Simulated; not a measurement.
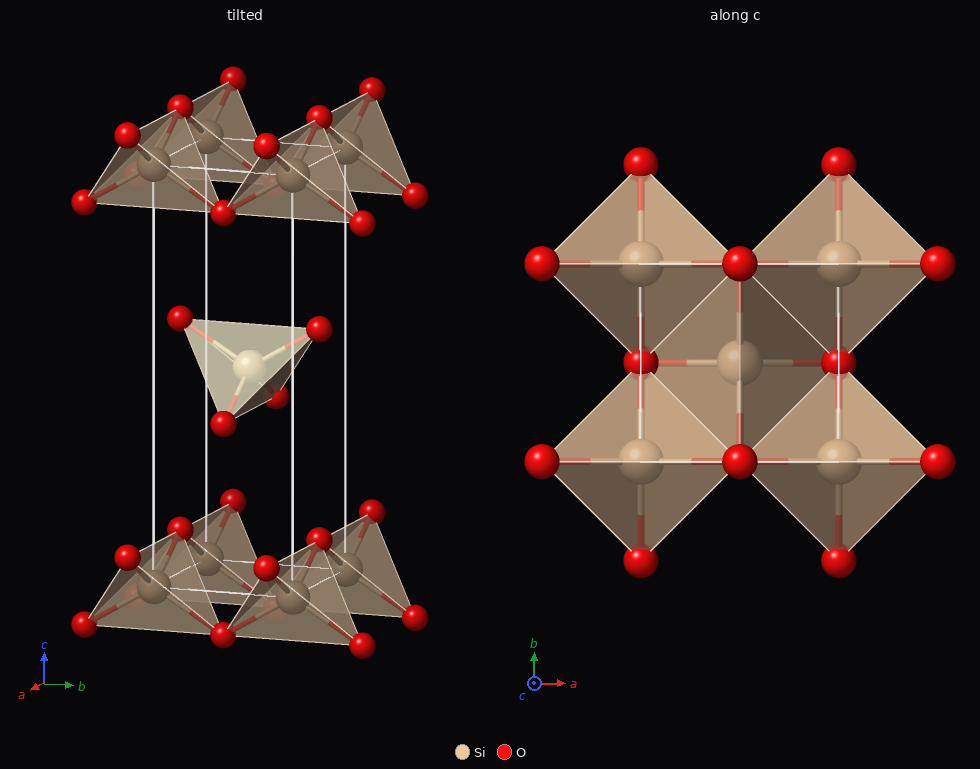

The crystal in a polyhedral representation, seen slightly off an axis and along the c axis. The conventional unit cell is outlined; an atom on or near a face, edge or corner is repeated at each equivalent position. Some neighbours outside the box are added.

SiO₂, space group P4_2/nmc (No. 137), a = 2.825 Å, b = 2.825 Å, c = 8.189 Å, α = 90.00°, β = 90.00°, γ = 90.00°. The structure was taken from a structure type filled with these elements by a generator (whether the compound takes this form wasn't checked). Earlier steps of the study may have refined or changed the cell and positions. It went into a calculation with the program.

This one geometry was computed with an electronic-structure code (DFT, plane waves, PAW) at four levels of theory: PBE0, r2SCAN, PBE and HSE06. It was relaxed beforehand with r2SCAN.

### Which level gives the highest pressure at this volume, and what does that say about its equilibrium volume?

Highest: PBE (6.5 GPa), which points to the largest equilibrium volume. Lowest, with the smallest volume: PBE0 (-0.1 GPa), r2SCAN (0.0 GPa) and HSE06 (0.0 GPa). Levels within 0.5 GPa of each other can't be told apart.

### How does the band gap change with the level of theory?

PBE: a gap of 5.18 eV, indirect; r2SCAN: a gap of 5.93 eV, indirect; HSE06: a gap of 7.09 eV, indirect; PBE0: a gap of 7.86 eV, indirect.

### Collect the results in a table.

| level | cutoff (eV) | k-mesh of the run's cell | gap (eV) | pressure (GPa) |
| --- | --- | --- | --- | --- |
| PBE0 | 420 | 6×6×2 | 7.86 | -0.1 |
| r2SCAN | 500 | 10×10×4 | 5.93 | 0.0 |
| PBE | 420 | 10×10×4 | 5.18 | 6.5 |
| HSE06 | 420 | 6×6×2 | 7.09 | 0.0 |

Gaps are taken on the k-mesh, the band path or extra points of each run.

Wall-clock times with 6 atoms in the input: PBE band structure, 2.7 s on 2 threads; r2SCAN single point, 4.8 s on 2 threads; PBE0 single point, 10 s on one NVIDIA H100 GPU, with 2 threads; HSE06 single point, 11 s on one NVIDIA H100 GPU, with 2 threads. They ran on 2 threads of AMD EPYC 7R13 (Zen 3), plus one NVIDIA H100 GPU for 2 of the runs. Each time covers all that its run computed. The hosts were shared, and the program was a development build.
